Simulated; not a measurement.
# YAs: the band gap up the ladder of functionals

How large is the gap of YAs (rocksalt), if it has one, with PBE, r2SCAN, HSE06? One geometry serves all levels.

Program: an electronic-structure code. PAW datasets, plane waves. Calculated at 0 K for a non-magnetic cell.

## Step 1: The system as given

The cell was relaxed beforehand with r2SCAN.

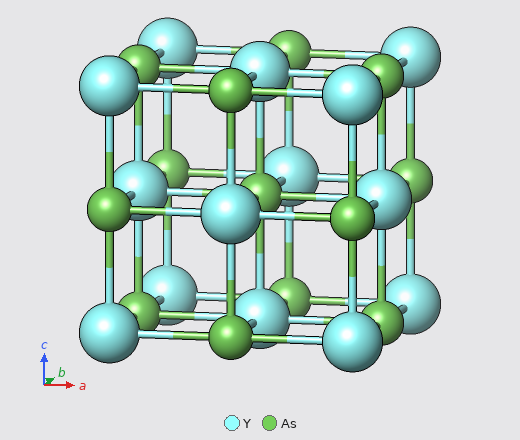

The structure, slightly off an axis: yttrium light teal, arsenic green. The conventional cell is drawn.

As a file:

```cif
data_structure
_symmetry_space_group_name_H-M 'Fm-3m'
_symmetry_Int_Tables_number 225
_cell_length_a 5.8256
_cell_length_b 5.8256
_cell_length_c 5.8256
_cell_angle_alpha 90.000
_cell_angle_beta 90.000
_cell_angle_gamma 90.000
_cell_volume 197.71
loop_
_atom_site_label
_atom_site_type_symbol
_atom_site_symmetry_multiplicity
_atom_site_Wyckoff_symbol
_atom_site_fract_x
_atom_site_fract_y
_atom_site_fract_z
_atom_site_occupancy
Y1 Y 4 a 0.00000 0.00000 0.00000 1
As1 As 4 b 0.50000 0.00000 0.00000 1
```

## Step 2: PBE bands along the symmetry lines

Input file input.yaml:

```yaml
crystal:
  lattice:
    - [0.0, 2.9128000785, 2.9128000785]
    - [2.9128000785, 0.0, 2.9128000785]
    - [2.9128000785, 2.9128000785, 0.0]
  atoms:
    - { symbol: "Y", position: [0.0, 0.0, 0.0] }
    - { symbol: As, position: [0.5, 0.5, 0.5] }
kpoints:
  mp_grid: { grid: [8, 8, 8] }
  band_path:
    path:
      - [[0.0, 0.0, 0.0], [0.5, 1.749303726878e-35, 0.5], [0.625, 0.25, 0.625]]
      - [[0.375, 0.375, 0.75], [0.0, 0.0, 0.0], [0.5, 0.5, 0.5], [0.5, 0.25, 0.75], [0.5, 1.749303726878e-35, 0.5]]
    npoints: 10
hamiltonian:
  xc: pbe
scf:
  occupations: { method: fermi_dirac, width: 0.02 }
  n_extra_bands: 4
output:
  forces: true
  stress: true
  eigenvalues: true
```

Started as:

```console
dft run input.yaml --threads 2 --pin off --max-ram 2211MiB --backend cpu --events-out ev --progress --plain --runs-dir out
```

The log of the run (excerpt; [...] marks lines left out):

```text
Warning: RAYON_NUM_THREADS=2 ignored (pool sized by the plan → 2); use --threads N
scf.n_extra_bands = 4 over 13 filled bands (N_el = 26.0): the run solves 17 bands
[...]
Pseudopotentials: kind: paw
Pseudopotential: Y, paw, valence charge 11, recommended cutoff 420 eV (normal), Y.paw
Pseudopotential: As, paw, valence charge 15, recommended cutoff 420 eV (normal), As.paw
Functional definition: PBE
[...]
Crystal: 2 atoms, lattice volume = 49.427 Å³
Basis set: ecut = 420 eV, 941 PW (Γ), exchange–correlation on 60×60×60 points (8 copies of the dense FFT grid, shifted against one another)
Bands: 17, of which v1, the nominal top of the filled ones, is band 13 counted from 1 (12 counted from 0)
Symmetry: 48 space group operations
Space group: Fm-3m (ITA 225), of the structure as read, at distance tolerance 3.7e-5 Å
k-points: 29 of 512
[...]
SCF iter   1: F=—  HF=-8707.945118 eV  |F-HF|=—  |Δ(HF+E_count)|=         —  Δρ=6.07e-4  dr2=1.61e-4  ethr=1.77e-3  ⟨swp⟩=6.1  Hψ=2336  notcnv=0
[...]
SCF iter   6: F=-8707.945092 eV  HF=-8707.945092 eV  |F-HF|=1.09e-10  |Δ(HF+E_count)|=   3.37e-9  Δρ=5.22e-7  dr2=1.52e-10  ethr=6.67e-11  ⟨swp⟩=2.0  Hψ=1541  notcnv=0
[...]
NSCF: frozen V_eff on 62 k-points
SCF converged after 6 iterations
Free energy (F): -8707.945092 eV
[...]
E sigma→0 (E₀):  -8707.944743 eV
Entropy (-TS):   -0.000697 eV (-0.348 meV/atom)
Fermi energy:    10.329694 eV
[...]
--- Forces (eV/Å), atoms counted from 1 ---
  atom   1  Y     -0.00000000     0.00000000     0.00000000
  atom   2  As     0.00000000    -0.00000000     0.00000000
[...]
--- Stress (GPa, compression-positive) ---
       -0.059747      -0.000000       0.000000
       -0.000000      -0.059747      -0.000000
       -0.000000       0.000000      -0.059747
  P = ⅓ Tr σ = -0.0597 GPa (-0.597 kbar)
--- Band table (eV; the first three rows and the last of 29) ---
  k-point 0: bands = ["-31.9805", "-23.9475", "-23.9475", "-23.9335", "-23.9335", "-23.9335", "-11.9222", "-11.9222", "-11.9222", "-0.4609", "10.9289", "10.9289", "10.9289", "11.8641", "11.8641", "11.8641", "12.5994"]
[...]
```

Wall time 2.2 s (2 threads of an Arm CPU, shared host); peak memory 0.32 GiB.

Levels at the named points, in eV from the top of band v (v: the last filled band by count, c: the next):

```
point    v−1      v      c   c+1
    Γ   0.00   0.00   0.94  0.94
    X  -1.21  -1.21  -0.87  2.67
    U  -3.07  -1.90   0.88  3.45
    K  -3.07  -1.90   0.88  3.45
    L  -2.45  -2.45   3.21  3.21
    W  -2.84  -2.76   2.28  2.28
```

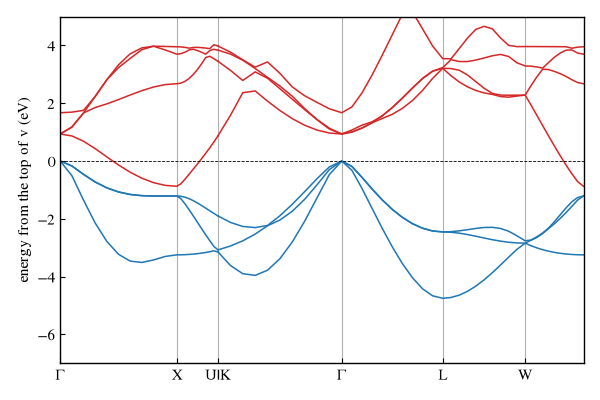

PBE bands near the gap: v and below blue, c and above red.

At the PBE level the bands overlap by 0.87 eV: a metal or semimetal.

## Step 3: r2SCAN

After the self-consistent run the levels are solved at the k-points that the input lists.

input.yaml: that of step 2 with these lines changed.

```diff
@@ -12,7 +12,11 @@
     path:
-      - [[0.0, 0.0, 0.0], [0.5, 1.749303726878e-35, 0.5], [0.625, 0.25, 0.625]]
-      - [[0.375, 0.375, 0.75], [0.0, 0.0, 0.0], [0.5, 0.5, 0.5], [0.5, 0.25, 0.75], [0.5, 1.749303726878e-35, 0.5]]
-    npoints: 10
+      - [0.0, 0.0, 0.0]
+      - [0.5, 0.0, 0.5]
+      - [0.625, 0.25, 0.625]
+      - [0.375, 0.375, 0.75]
+      - [0.5, 0.5, 0.5]
+      - [0.5, 0.25, 0.75]
+    npoints: 1
 hamiltonian:
-  xc: pbe
+  xc: r2scan
 scf:
```

Started as:

```console
dft run input.yaml --threads 2 --pin off --max-ram 2211MiB --backend cpu --events-out ev --progress --plain --runs-dir out
```

The log of the run (excerpt; [...] marks lines left out):

```text
Warning: RAYON_NUM_THREADS=2 ignored (pool sized by the plan → 2); use --threads N
scf.n_extra_bands = 4 over 13 filled bands (N_el = 26.0): the run solves 17 bands
[...]
Pseudopotentials: kind: paw
Pseudopotential: Y, paw, valence charge 11, recommended cutoff 500 eV (meta_gga), Y.paw
Pseudopotential: As, paw, valence charge 15, recommended cutoff 500 eV (meta_gga), As.paw
Functional definition: r2SCAN
[...]
Crystal: 2 atoms, lattice volume = 49.427 Å³
Basis set: ecut = 500 eV, 1243 PW (Γ), exchange–correlation on 128×128×128 points (64 copies of the dense FFT grid, shifted against one another)
Bands: 17, of which v1, the nominal top of the filled ones, is band 13 counted from 1 (12 counted from 0)
Symmetry: 48 space group operations
Space group: Fm-3m (ITA 225), of the structure as read, at distance tolerance 3.7e-5 Å
k-points: 29 of 512
[...]
SCF iter   7: F=-8727.960132 eV  HF=-8727.960132 eV  |F-HF|=1.02e-8  |Δ(HF+E_count)|=   5.31e-8  Δρ=6.04e-6  dr2=3.04e-8  dr2_τ=3.82e-10  ethr=3.85e-10  ⟨swp⟩=2.9  Hψ=1677  notcnv=0
[...]
NSCF: frozen V_eff on 6 k-points
SCF converged after 7 iterations
Free energy (F): -8727.960132 eV
[...]
E sigma→0 (E₀):  -8727.960105 eV
Entropy (-TS):   -0.000053 eV (-0.026 meV/atom)
Fermi energy:    10.340698 eV
[...]
--- Forces (eV/Å), atoms counted from 1 ---
  atom   1  Y     -0.00000000     0.00000000    -0.00000000
  atom   2  As     0.00000000     0.00000000     0.00000000
[...]
--- Stress (GPa, compression-positive) ---
       -0.000013      -0.000000      -0.000000
       -0.000000      -0.000013      -0.000000
        0.000000      -0.000000      -0.000013
  P = ⅓ Tr σ = -0.0000 GPa (-0.000 kbar)
--- Band table (eV; the first three rows and the last of 29) ---
  k-point 0: bands = ["-33.5973", "-24.5692", "-24.5692", "-24.5541", "-24.5541", "-24.5541", "-12.8647", "-12.8647", "-12.8647", "-0.9798", "10.7950", "10.7950", "10.7950", "12.0778", "12.0778", "12.0778", "12.7575"]
[...]
```

Run time: 4.5 s. Hardware: 2 threads of an Arm CPU, shared host; peak memory 0.46 GiB.

Band energies at the special points (eV, zero at the top of v, the last band that the electrons fill by count):

```csv
point,v−1,v,c,c+1
Γ,0.00,0.00,1.28,1.28
X,-1.25,-1.25,-0.56,2.99
U,-3.13,-1.95,1.23,3.90
K,-3.13,-1.95,1.23,3.90
L,-2.50,-2.50,3.65,3.65
W,-2.87,-2.80,2.66,2.66
```

r2SCAN: no gap; the band counted as the lowest empty one dips 0.56 eV below the top of the last filled one.

## Step 4: Single point with HSE06

Input file input.yaml:

```yaml
crystal:
  lattice:
    - [0.0, 2.9128000785, 2.9128000785]
    - [2.9128000785, 0.0, 2.9128000785]
    - [2.9128000785, 2.9128000785, 0.0]
  atoms:
    - { symbol: "Y", position: [0.0, 0.0, 0.0] }
    - { symbol: As, position: [0.5, 0.5, 0.5] }
kpoints:
  mp_grid: { grid: [6, 6, 6] }
hamiltonian:
  xc: hse06
scf:
  occupations: { method: fermi_dirac, width: 0.02 }
  n_extra_bands: 4
output:
  forces: true
  stress: true
  eigenvalues: true
  write_density: true
  write_potential: true
  elf: true
  volumetric_format: npy
```

Started as:

```console
dft run input.yaml --threads 2 --pin off --max-ram 2211MiB --backend cpu --events-out ev --progress --plain --runs-dir out
```

The log of the run (excerpt; [...] marks lines left out):

```text
Warning: output.stress: scf.convergence.dr2_threshold = 1e-7 eV (the SCF's general default) is looser than the 2e-10 eV advised for a printed stress (1e-10 eV for each atom of the cell: 2). What an SCF threshold leaves in a stress goes as its square root, and in the free energy as the [...]
Warning: output.stress: scf.exx.energy_threshold = 1e-6 eV is looser than the 2e-8 eV advised for a stress under a hybrid functional (1e-8 eV for each atom of the cell: 2). Every SCF of the exchange loop can meet its threshold on dr2 while the loop round them stops early: no threshold on [...]
Warning: RAYON_NUM_THREADS=2 ignored (pool sized by the plan → 2); use --threads N
scf.n_extra_bands = 4 over 13 filled bands (N_el = 26.0): the run solves 17 bands
[...]
Pseudopotentials: kind: paw
Pseudopotential: Y, paw, valence charge 11, recommended cutoff 420 eV (normal), Y.paw
Pseudopotential: As, paw, valence charge 15, recommended cutoff 420 eV (normal), As.paw
Functional definition: HSE06
[...]
Crystal: 2 atoms, lattice volume = 49.427 Å³
Basis set: ecut = 420 eV, 941 PW (Γ), exchange–correlation on 60×60×60 points (8 copies of the dense FFT grid, shifted against one another)
[...]
hybrid outer 2: dexx = +6.322e-7 eV, tail = 1.23e-8 eV, Δε = 5.19e-3 eV (about 1.47e-4 eV left of the loop's levels)
hybrid SCF converged: 2 outer / 11 inner (+5 warm-up), last move |dexx| = 6.32e-7 eV, tail = 1.23e-8 eV
Stability not checked: this state was not tested for a lower state beside it, because the functional holds exact exchange (a hybrid, or Hartree-Fock), whose exchange loop this test does not read (fock_operator; see scf.lower_state_search)
Free energy (F): -8711.888385 eV
Frozen-core exchange: fock
[...]
E sigma→0 (E₀):  -8711.888385 eV
Entropy (-TS):   -0.000001 eV (-0.000 meV/atom)
Fermi energy:    10.384140 eV
[...]
--- Forces (eV/Å), atoms counted from 1 ---
  atom   1  Y     -0.00000000     0.00000000     0.00000000
  atom   2  As    -0.00000000     0.00000000     0.00000000
[...]
--- Stress (GPa, compression-positive) ---
       -0.505205       0.000000      -0.000000
       -0.000000      -0.505205      -0.000000
        0.000000      -0.000000      -0.505205
  P = ⅓ Tr σ = -0.5052 GPa (-5.052 kbar)
--- Band table (eV; the first three rows and the last of 16) ---
  k-point 0: bands = ["-35.3691", "-27.6174", "-27.6174", "-27.6057", "-27.6057", "-27.6057", "-13.9592", "-13.9592", "-13.9592", "-1.9124", "10.6915", "10.6915", "10.6915", "12.2575", "12.2575", "12.2575", "12.9460"]
[...]
```

Wall time 44 s (2 threads of an Arm CPU, shared host); peak memory 1.7 GiB.

HSE06: no gap; the band counted as the lowest empty one dips 0.50 eV below the top of the last filled one among the points of the k mesh.

The maps below are laid out on this run's own conventional cell (a, b, c = 5.826, 5.826, 5.826 Å).

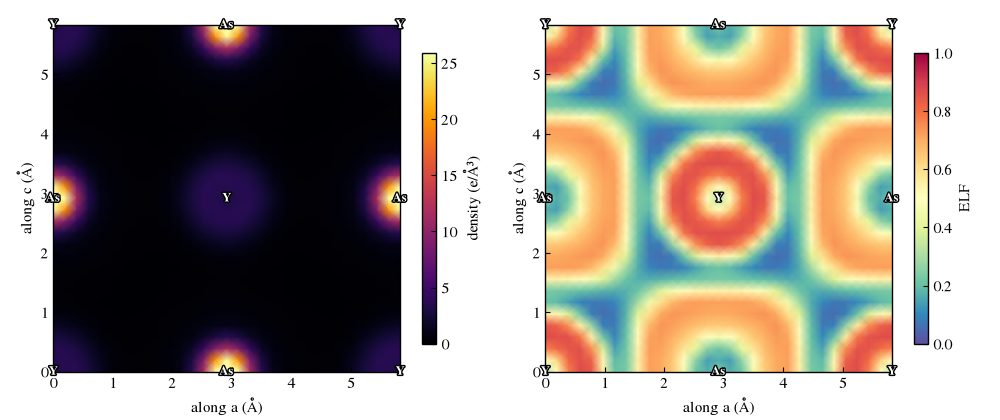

Density (left) and ELF (right) in a lattice plane of the grid's cell (edges 5.83 and 5.83 Å, at 0.000 of the third edge), which holds Y and As. Only atoms in the plane are labelled; the density scale stops at 25.90 e/Å³. Both are smooth fields of the valence electrons: close to the nuclei they are not physical.

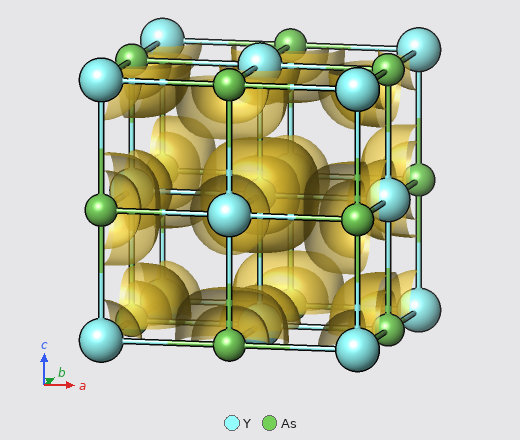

Surface of ELF = 0.68, drawn in one cell.

Maxima of ELF outside the ion cores: 0.74 beside As, off the lines to its neighbours, 1.2 Å from As.

## Step 5: All levels side by side

| level | gap (eV) | kind | from PBE (eV) |
| --- | --- | --- | --- |
| PBE | -0.87 | overlap | 0 |
| r2SCAN | -0.56 | overlap | +0.31 |
| HSE06 | -0.50 | overlap, mesh only | +0.37 |

Meshes: PBE 8×8×8, r2SCAN 8×8×8, HSE06 6×6×6. Gaps marked «mesh only» don't see the path that PBE's does.

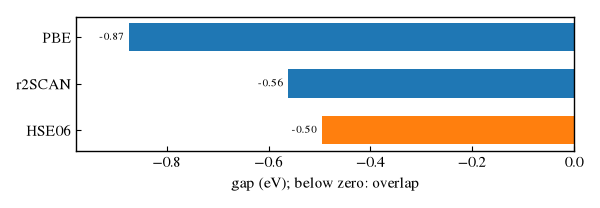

The gap by level: semilocal functionals blue, hybrids orange.

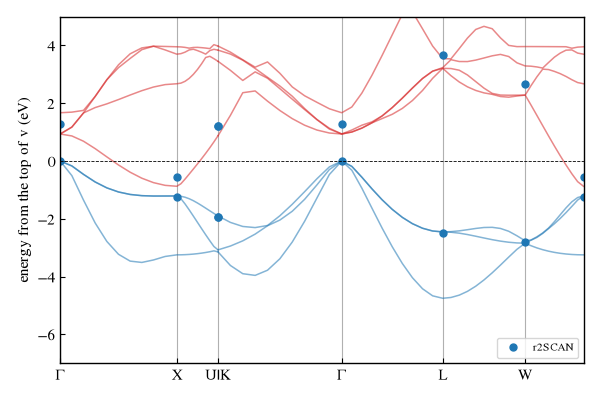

Bands v and c of other levels at the special points, laid over the PBE bands; each set has its own valence top at zero.

No level opens a gap.
